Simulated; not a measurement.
# AlAs: a changed input and its effect

System: AlAs (2 atoms in the cell).
Method of run 1: DFT HSE06, scalar-relativistic, plane waves, PAW, no spin polarisation.

Text and figures count atoms from 1; the logs count them from 0 in places.

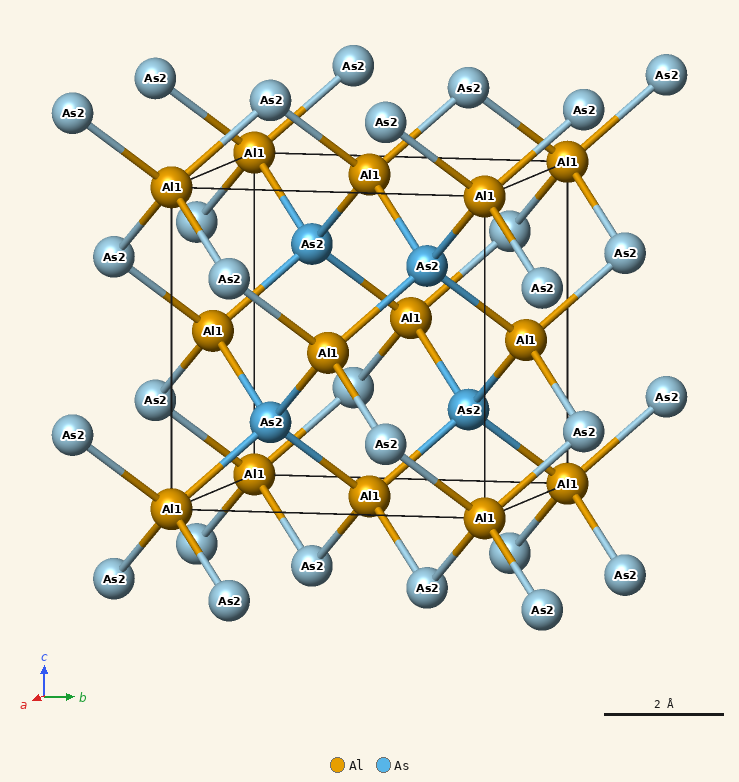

Fig. 1: The structure (ball-and-stick view of the cell 4 times as large as that of the calculation, set on its symmetry axes, seen slightly off an axis; neighbours outside the cell are drawn fainter; atoms are numbered from 1 in the order of the input). An atom can appear more than once, as a periodic image.

### The input, run 1
```yaml
crystal:
  lattice:
    - [0.0, 2.7276336118, 2.7276336118]
    - [2.7276336118, 0.0, 2.7276336118]
    - [2.7276336118, 2.7276336118, 0.0]
  atoms:
    - { symbol: Al, position: [0.0, 0.0, 0.0] }
    - { symbol: As, position: [0.25, 0.25, 0.25] }
basis:
  ecutwfc: 420
kpoints:
  mp_grid: { grid: [6, 6, 6] }
hamiltonian:
  xc: hse06
scf:
  occupations: { method: gaussian, width: 0.05 }
output:
  forces: true
  stress: true
  eigenvalues: true
```

Launched with:
```bash
dft run input.yaml --threads 4 --pin off --max-ram 12288MiB --backend cpu --events-out ev --progress --plain --runs-dir out
```

Hardware: 4 threads of AMD EPYC (Zen 5), 32 GiB of memory available, shared host.

### Output, shortened to warnings, some set-up lines, iterations and results (run 1)
```
Warning: output.stress: scf.convergence.dr2_threshold = 1e-7 eV (the SCF's general default) is looser than the 2e-10 eV advised for a printed stress (1e-10 eV for each atom of the cell: 2). What an SCF threshold leaves in a stress goes as its square root, and in the free energy as the threshold itself, and one threshold admits the most on a small cell: of the crystals measured, under no hybrid …
Warning: output.stress: scf.exx.energy_threshold = 1e-6 eV is looser than the 2e-8 eV advised for a stress under a hybrid functional (1e-8 eV for each atom of the cell: 2). Every SCF of the exchange loop can meet its threshold on dr2 while the loop round them stops early: no threshold on dr2 bounds what that leaves in the stress. Set scf.exx.energy_threshold to 2e-8 eV or tighter. The threshold …
Basis set: ecut = 420 eV, 821 PW (Γ), exchange–correlation on 54×54×54 points (8 copies of the dense FFT grid, shifted against one another)
Symmetry: 24 space group operations
k-points: 16 of 216 (time reversal used)
Initial density: superposition of atomic densities (neutral atoms: chi_scale 0, normalization atom), corrected by the library's trained network
[...]
SCF iter   1: F=—  HF=-5394.360227 eV  |F-HF|=—  |Δ(HF+E_count)|=         —  Δρ=9.21e-4  dr2=5.43e-4  ethr=1.77e-3  ⟨swp⟩=7.1  Hψ=917  notcnv=0
SCF iter   2: F=-5394.360288 eV  HF=-5394.360265 eV  |F-HF|=2.28e-5  |Δ(HF+E_count)|=   3.83e-5  Δρ=3.21e-4  dr2=2.98e-5  ethr=1.63e-7  ⟨swp⟩=2.0  Hψ=1002  notcnv=0
SCF 1 stopped early in 2 iterations: F = -5394.360288 eV  dr2 = 2.98e-5
SCF iter   1: F=—  HF=-5396.149614 eV  |F-HF|=—  |Δ(HF+E_count)|=         —  Δρ=4.21e-3  dr2=4.88e-3  ethr=1.65e-6  ⟨swp⟩=6.7  Hψ=1035  notcnv=0
SCF iter   2: F=—  HF=-5396.141460 eV  |F-HF|=—  |Δ(HF+E_count)|=   8.15e-3  Δρ=1.94e-3  dr2=1.07e-3  ethr=1.65e-6  ⟨swp⟩=4.0  Hψ=704  notcnv=0
[... 5 lines ...]
SCF iter   1: F=—  HF=-5396.144894 eV  |F-HF|=—  |Δ(HF+E_count)|=         —  Δρ=4.98e-5  dr2=3.92e-7  ethr=1.06e-6  ⟨swp⟩=3.1  Hψ=444  notcnv=0
SCF iter   2: F=—  HF=-5396.144894 eV  |F-HF|=—  |Δ(HF+E_count)|=   1.15e-8  Δρ=8.25e-6  dr2=3.96e-8  ethr=2.07e-9  ⟨swp⟩=4.0  Hψ=655  notcnv=0
SCF iter   3: F=—  HF=-5396.144894 eV  |F-HF|=—  |Δ(HF+E_count)|=   2.17e-8  Δρ=3.04e-6  dr2=1.56e-8  ethr=1.13e-10  ⟨swp⟩=3.4  Hψ=546  notcnv=0
SCF iter   4: F=-5396.144894 eV  HF=-5396.144894 eV  |F-HF|=2.06e-9  |Δ(HF+E_count)|=   1.25e-7  Δρ=3.36e-6  dr2=3.16e-9  ethr=8.13e-12  ⟨swp⟩=5.0  Hψ=777  notcnv=0
SCF 3 converged in 4 iterations: F = -5396.144894 eV  dr2 = 3.16e-9
  Residual-converged pass: ⟨swp⟩=2.0  Hψ=285  notcnv=0  max |occ|·‖R‖ = 2.1e-6 eV (tolerance 2.4e-6 eV)  dr2=3.16e-9  dr2_onsite=4.74e-10  max |Δocc| = 2.5e-162
hybrid outer 2: dexx = +1.747e-7 eV, tail = 1.46e-8 eV, Δε = 2.03e-3 eV (about 9.63e-5 eV left of the loop's levels)
hybrid SCF converged: 2 outer / 10 inner (+2 warm-up), last move |dexx| = 1.75e-7 eV, tail = 1.46e-8 eV
Stability not checked: this state was not tested for a lower state beside it, because the functional holds exact exchange (a hybrid, or Hartree-Fock), whose exchange loop this test does not read (fock_operator; see scf.lower_state_search)
Free energy (F): -5396.144895 eV
Frozen-core exchange: fock
Harris-Foulkes:  -5396.144895 eV  (|F-HF|=2.06e-9)
Internal energy: -5396.144895 eV  (E = F + TS)
E sigma→0 (E₀):  -5396.144895 eV
Fermi energy:    8.132409 eV
--- Per-component energies (eV) ---
  E_band       = -290.929922
  E_kinetic    = 129.800687
  E_local      = -2027.361635  (includes V_loc(G=0)·N_el)
  E_nonlocal   = -660.571964
  E_hartree    = 1098.027199
  E_xc         = -97.971238
  E_vxc        = -89.377064  (∫ρ·V_xc dr)
  E_exx        = -65.309114  (= α·E_x^exact, valence–valence)
  E_paw        = -2260.748732  (= ΣΔE_a)
  E_vpaw       = 291.142673  (= ΣTr[D̂ρ^β])
  E_aug_tail   = 0.000006  (compensation charges beyond the density's cutoff)
  E_ewald      = -1511.205010
  E_core_change = -0.805092  (= ΣΔE_core)
  E_smearing   = -0.000000  (= −TS)
  E_closure    = -0.000000  (closes the sum)
  Σ components = -5396.144895   (vs F -5396.144895, Δ=-9.09e-13)
--- Forces (eV/Å), atoms counted from 1 ---
  atom   1  Al     0.00000000    -0.00000000     0.00000000
  atom   2  As    -0.00000000    -0.00000000    -0.00000000
  max |Σ_I F_I| component: 2.03e-16 eV/Å
--- Stress (GPa, compression-positive) ---
       11.965837       0.000000      -0.000000
        0.000000      11.965837       0.000000
       -0.000000       0.000000      11.965837
  P = ⅓ Tr σ = 11.9658 GPa (119.658 kbar)
```

For run 2 the input was changed thus:
```diff
-    - [0.0, 2.7276336118, 2.7276336118]
-    - [2.7276336118, 0.0, 2.7276336118]
-    - [2.7276336118, 2.7276336118, 0.0]
+    - [0.0, 2.8154390079, 2.8154390079]
+    - [2.8154390079, 0.0, 2.8154390079]
+    - [2.8154390079, 2.8154390079, 0.0]
```

How does run 2 compare with run 1?

With the same functional and potentials, run 2 lies 84.9 meV per atom lower. The gap on the mesh goes from 1.87 to 2.05 eV. The pressure goes from 11.97 to 2.21 GPa. The volume per atom goes from 20.29 to 22.32 Å³. The SCF takes 13 iterations against 12. The plane waves at Γ go from 821 to 893.

### Output, shortened to warnings, some set-up lines, iterations and results (run 2)
```
Warning: output.stress: scf.convergence.dr2_threshold = 1e-7 eV (the SCF's general default) is looser than the 2e-10 eV advised for a printed stress (1e-10 eV for each atom of the cell: 2). What an SCF threshold leaves in a stress goes as its square root, and in the free energy as the threshold itself, and one threshold admits the most on a small cell: of the crystals measured, under no hybrid …
Warning: output.stress: scf.exx.energy_threshold = 1e-6 eV is looser than the 2e-8 eV advised for a stress under a hybrid functional (1e-8 eV for each atom of the cell: 2). Every SCF of the exchange loop can meet its threshold on dr2 while the loop round them stops early: no threshold on dr2 bounds what that leaves in the stress. Set scf.exx.energy_threshold to 2e-8 eV or tighter. The threshold …
Basis set: ecut = 420 eV, 893 PW (Γ), exchange–correlation on 54×54×54 points (8 copies of the dense FFT grid, shifted against one another)
Symmetry: 24 space group operations
k-points: 16 of 216 (time reversal used)
Initial density: superposition of atomic densities (neutral atoms: chi_scale 0, normalization atom), corrected by the library's trained network
[...]
SCF iter   1: F=—  HF=-5394.574120 eV  |F-HF|=—  |Δ(HF+E_count)|=         —  Δρ=1.30e-3  dr2=1.49e-3  ethr=1.77e-3  ⟨swp⟩=6.9  Hψ=895  notcnv=0
SCF iter   2: F=-5394.573932 eV  HF=-5394.573933 eV  |F-HF|=8.74e-7  |Δ(HF+E_count)|=   1.87e-4  Δρ=4.36e-4  dr2=8.13e-5  ethr=4.44e-7  ⟨swp⟩=3.5  Hψ=972  notcnv=0
SCF 1 stopped early in 2 iterations: F = -5394.573932 eV  dr2 = 8.13e-5
SCF iter   1: F=—  HF=-5396.319473 eV  |F-HF|=—  |Δ(HF+E_count)|=         —  Δρ=4.16e-3  dr2=5.63e-3  ethr=4.52e-6  ⟨swp⟩=6.2  Hψ=962  notcnv=0
SCF iter   2: F=—  HF=-5396.310937 eV  |F-HF|=—  |Δ(HF+E_count)|=   8.54e-3  Δρ=1.95e-3  dr2=1.30e-3  ethr=4.52e-6  ⟨swp⟩=4.0  Hψ=690  notcnv=0
[... 6 lines ...]
SCF iter   1: F=—  HF=-5396.314649 eV  |F-HF|=—  |Δ(HF+E_count)|=         —  Δρ=4.65e-5  dr2=4.01e-7  ethr=1.15e-6  ⟨swp⟩=2.8  Hψ=438  notcnv=0
SCF iter   2: F=—  HF=-5396.314649 eV  |F-HF|=—  |Δ(HF+E_count)|=   1.67e-7  Δρ=8.18e-6  dr2=2.97e-8  ethr=2.07e-9  ⟨swp⟩=4.0  Hψ=636  notcnv=0
SCF iter   3: F=—  HF=-5396.314649 eV  |F-HF|=—  |Δ(HF+E_count)|=   1.45e-7  Δρ=6.66e-6  dr2=1.69e-8  ethr=4.84e-11  ⟨swp⟩=4.1  Hψ=718  notcnv=0  defer=1
SCF iter   4: F=-5396.314649 eV  HF=-5396.314649 eV  |F-HF|=1.81e-10  |Δ(HF+E_count)|=   5.93e-9  Δρ=1.00e-6  dr2=6.02e-10  ethr=4.84e-11  ⟨swp⟩=3.1  Hψ=496  notcnv=0
SCF 3 converged in 4 iterations: F = -5396.314649 eV  dr2 = 6.02e-10
  Residual-converged pass: ⟨swp⟩=2.9  Hψ=371  notcnv=0  max |occ|·‖R‖ = 2.3e-6 eV (tolerance 2.4e-6 eV)  dr2=5.89e-10  dr2_onsite=3.69e-11  max |Δocc| = 1.3e-192
hybrid outer 2: dexx = +2.234e-7 eV, tail = 9.06e-9 eV, Δε = 1.98e-3 eV (about 6.95e-5 eV left of the loop's levels)
hybrid SCF converged: 2 outer / 11 inner (+2 warm-up), last move |dexx| = 2.23e-7 eV, tail = 9.06e-9 eV
Stability not checked: this state was not tested for a lower state beside it, because the functional holds exact exchange (a hybrid, or Hartree-Fock), whose exchange loop this test does not read (fock_operator; see scf.lower_state_search)
Free energy (F): -5396.314649 eV
Frozen-core exchange: fock
Harris-Foulkes:  -5396.314649 eV  (|F-HF|=1.81e-10)
Internal energy: -5396.314649 eV  (E = F + TS)
E sigma→0 (E₀):  -5396.314649 eV
Fermi energy:    7.124790 eV
--- Per-component energies (eV) ---
  E_band       = -308.582601
  E_kinetic    = 126.686331
  E_local      = -2101.937685  (includes V_loc(G=0)·N_el)
  E_nonlocal   = -660.899557
  E_hartree    = 1127.314524
  E_xc         = -96.859486
  E_vxc        = -87.955435  (∫ρ·V_xc dr)
  E_exx        = -65.008059  (= α·E_x^exact, valence–valence)
  E_paw        = -2260.730730  (= ΣΔE_a)
  E_vpaw       = 290.909779  (= ΣTr[D̂ρ^β])
  E_aug_tail   = 0.000004  (compensation charges beyond the density's cutoff)
  E_ewald      = -1464.074899
  E_core_change = -0.805092  (= ΣΔE_core)
  E_smearing   = -0.000000  (= −TS)
  E_closure    = 0.000000  (closes the sum)
  Σ components = -5396.314649   (vs F -5396.314649, Δ=0.00e0)
--- Forces (eV/Å), atoms counted from 1 ---
  atom   1  Al     0.00000000    -0.00000000    -0.00000000
  atom   2  As    -0.00000000    -0.00000000     0.00000000
  max |Σ_I F_I| component: 1.83e-16 eV/Å
--- Stress (GPa, compression-positive) ---
        2.208980      -0.000000      -0.000000
       -0.000000       2.208980       0.000000
       -0.000000       0.000000       2.208980
  P = ⅓ Tr σ = 2.2090 GPa (22.090 kbar)
```

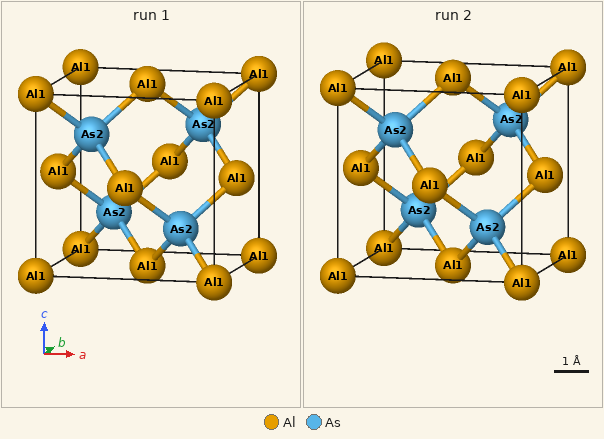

Fig. 2: The two input geometries at one scale (ball-and-stick view of the cell 4 times as large as that of the calculation, set on its symmetry axes, seen slightly off an axis). No atom moves by more than 0.005 Å relative to the cell. Cell: a = b = c 5.455 → 5.631 Å (+3.2 %). Volume +10.0 %. Among the contacts that change: Al1–As2 2.362 → 2.438 Å.

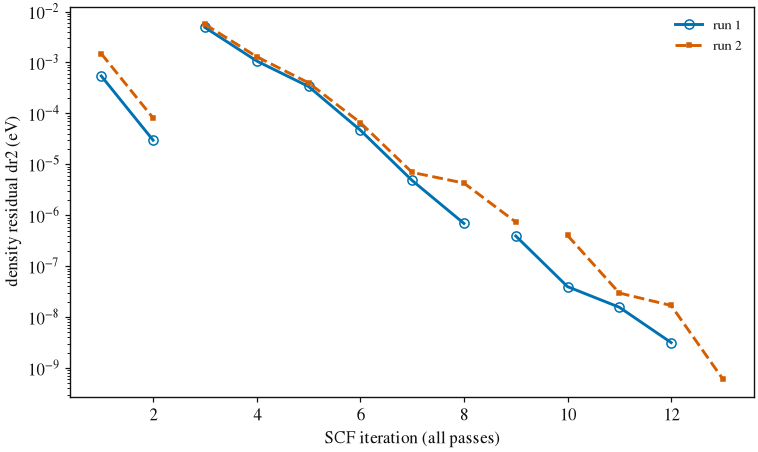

Fig. 3: Convergence of the two runs: density residual dr2 against the SCF iteration. A break in a curve parts two SCF passes. Run 1 takes 12 iterations in all, and run 2 takes 13.

### The two runs side by side

| quantity | run 1 | run 2 |
| --- | --- | --- |
| outcome | converged | converged |
| free energy per atom (eV) | −2698.0724 | −2698.1573 |
| gap on the mesh (eV) | 1.87 | 2.05 |
| pressure (GPa) | 11.97 | 2.21 |
| volume per atom (Å³) | 20.29 | 22.32 |
| largest force (eV/Å) | 0.000 | 0.000 |
| SCF iterations | 12 | 13 |
| irreducible k-points | 16 | 16 |
| plane waves at Γ | 821 | 893 |
| wall time (shared host) | 5.1 s | 5.3 s |

For both runs: Warnings: the exchange loop's threshold is looser than advised for the stress; the SCF threshold is looser than advised for the printed stress. For run 1: The cell is under a pressure of 12.0 GPa at this level, so it is not at its volume of zero pressure.
